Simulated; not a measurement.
System: BAs, space group P6_3/mmc, 4 atoms in the cell, relaxed with r2SCAN; a = 3.366 Å, c = 8.745 Å (hexagonal axes). Starting point: PBE, built-in PAW set, no spin polarisation, no spin-orbit coupling, 6×6×2 k mesh, 420 eV cutoff, fixed occupations. Many-body step: G0W0 with empty bands 139, screening cutoff 80 eV and frequency treatment contour deformation.

In PBE the smallest gap over these k points is 0.72 eV, with direct gaps of 0.72 eV at H, 1.17 eV at K and 1.53 eV at M.

What does G0W0 give?

Answer. Over the k points that were corrected, the smallest gap goes from 0.72 eV in PBE (direct at H) to 1.04 eV in G0W0 (direct at H), a change of +0.32 eV (+44 %). Counted from the valence top, the lowest empty level moves by +0.32 eV at H, +0.31 eV at K and +0.25 eV at M; over the 10 points that were corrected the shifts run from −0.08 to +0.75 eV: a spread of 0.83 eV on a mean of 0.35 eV, so one scissor shift doesn't describe this level. Only two empty levels a point were corrected, so a higher one could drop under them. Down to 2.2 eV under the top, the filled levels drop by about 0.03 eV more for each eV of depth, so the valence band is stretched by about 3 %.

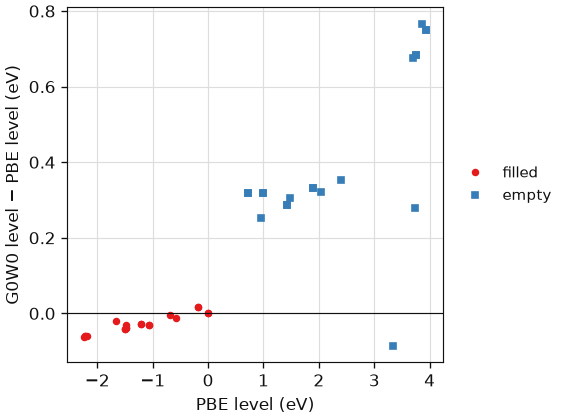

Change of each level from PBE to G0W0 against its PBE energy, both sets counted from their own valence top.

| k point | PBE direct gap (eV) | G0W0 direct gap (eV) |
| --- | --- | --- |
| H | 0.72 | 1.04 |
| K | 1.17 | 1.47 |
| M | 1.53 | 1.80 |

The GW screening of so narrow a gap isn't settled on this k mesh. Spin-orbit coupling is left out, which matters for As. The k mesh is thin for GW. The usual form of BAs is zincblende. Bands, cutoffs and mesh are finite, so these values aren't at the basis limit.

The run behind this (4 atoms in its input) took 57 s of wall time on 2 threads of Arm Neoverse V1, with a peak memory of 0.42 GiB. Launch command: `dft run input.yaml --threads 2 --pin off --max-ram 3686MiB --backend cpu --events-out ev --progress --plain --runs-dir out`. The host was shared, so the time is rough. The program was a development build.
